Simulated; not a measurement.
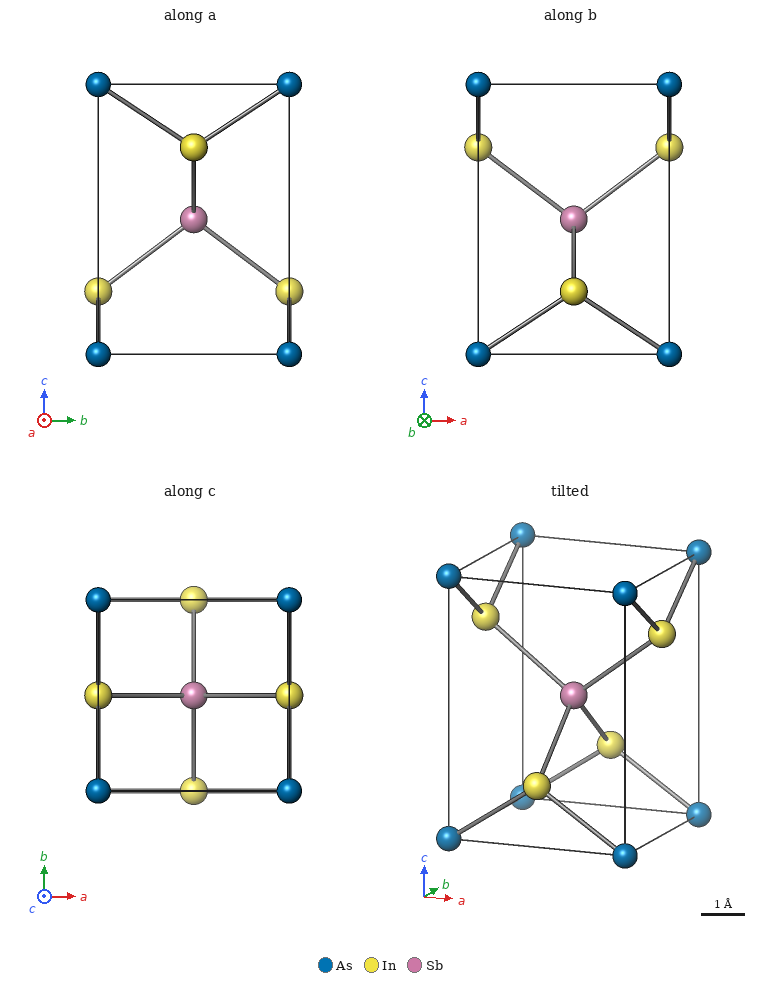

A ball-and-stick picture of a crystal structure, seen along the a axis, along the b axis, along the c axis and slightly off an axis. The wireframe shows the conventional unit cell.

Lattice parameters: a = 4.4824 Å, b = 4.4824 Å, c = 6.3331 Å, α = 90.000°, β = 90.000°, γ = 90.000°.

Write down what is shown as a CIF in P1 with every atom of the cell, with free fractional coordinates to two decimals.

Answer.
```cif
data_structure
_symmetry_space_group_name_H-M 'P 1'
_symmetry_Int_Tables_number 1
_cell_length_a 4.4824
_cell_length_b 4.4824
_cell_length_c 6.3331
_cell_angle_alpha 90.000
_cell_angle_beta 90.000
_cell_angle_gamma 90.000
_cell_volume 127.25
loop_
_atom_site_label
_atom_site_type_symbol
_atom_site_fract_x
_atom_site_fract_y
_atom_site_fract_z
_atom_site_occupancy
As1 As 0.00 0.00 0.00 1
In1 In 0.00 0.50 0.77 1
Sb1 Sb 0.50 0.50 0.50 1
In2 In 0.50 0.00 0.23 1
```

Origin of the cell: a structure type filled with these elements by a generator (whether the compound takes this form wasn't checked). Earlier steps of the study may have refined or changed the cell and positions. The program was used for an electronic-structure calculation on it.

The HSE06 single point behind this (4 atoms in its input) took 3.2 min on 2 threads (processor not recorded). The command was `dft run input.yaml --threads 2 --pin off --max-ram 2211MiB --backend cpu --events-out ev --progress --plain --runs-dir out`. The program was a development build.
